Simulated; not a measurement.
System: NiAs-type CdS, space group P6_3/mmc (No. 194), 4 atoms in the cell, relaxed with r2SCAN; a = 3.841 Å, c = 6.445 Å (hexagonal axes). Starting point: PBE, built-in PAW set, no spin polarisation, no spin-orbit coupling, 6×6×2 k mesh, 420 eV cutoff, fixed occupations. Many-body step: G0W0 with empty bands 133, screening cutoff 80 eV and frequency treatment contour deformation.

In PBE the smallest gap over these k points is 0.64 eV, with direct gaps of 0.64 eV at Γ, 2.59 eV at M and 2.95 eV at K.

Q: What does G0W0 give?

A: Over the k points that were corrected, the smallest gap goes from 0.64 eV in PBE (direct at Γ) to 1.23 eV in G0W0 (direct at Γ), a change of +0.59 eV (+93 %). Counted from the valence top, the lowest empty level moves by +0.59 eV at Γ, +0.69 eV at M and +0.62 eV at K; over the 13 points that were corrected the shifts run from +0.59 to +0.77 eV: a spread of 0.18 eV on a mean of 0.67 eV, so one scissor shift describes this level only roughly. The top filled level also moves against the valence top, by −0.14 eV at K. Down to 2.0 eV under the top, the filled levels drop by about 0.07 eV more for each eV of depth, so the valence band is stretched by about 7 %.

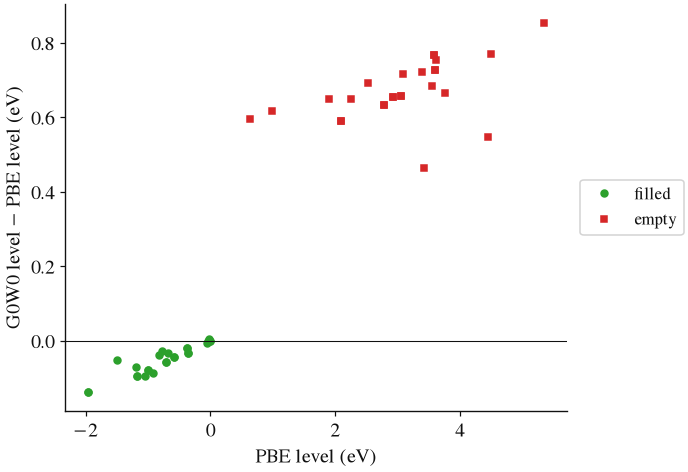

Change of each level from PBE to G0W0 against its PBE energy, both sets counted from their own valence top.

```csv
k point,PBE direct gap (eV),G0W0 direct gap (eV)
Γ,0.64,1.23
M,2.59,3.29
K,2.95,3.71
```

The k mesh is coarse (spacing up to 0.49 Å⁻¹), so the values aren't converged. The filled d shell of Cd makes such GW gaps lie low. The GW screening of so narrow a gap isn't settled on this k mesh. The usual form of CdS is wurtzite or zincblende. Bands, cutoffs and mesh are finite, so these values aren't at the basis limit.

The run behind this (4 atoms in its input) took 46 s of wall time on 2 threads of Intel Xeon Platinum 8375C (Ice Lake), with a peak memory of 0.49 GiB. The command was `dft run input.yaml --threads 2 --pin off --max-ram 3686MiB --backend cpu --events-out ev --progress --plain --runs-dir out`. The host was shared, and the program was a development build.
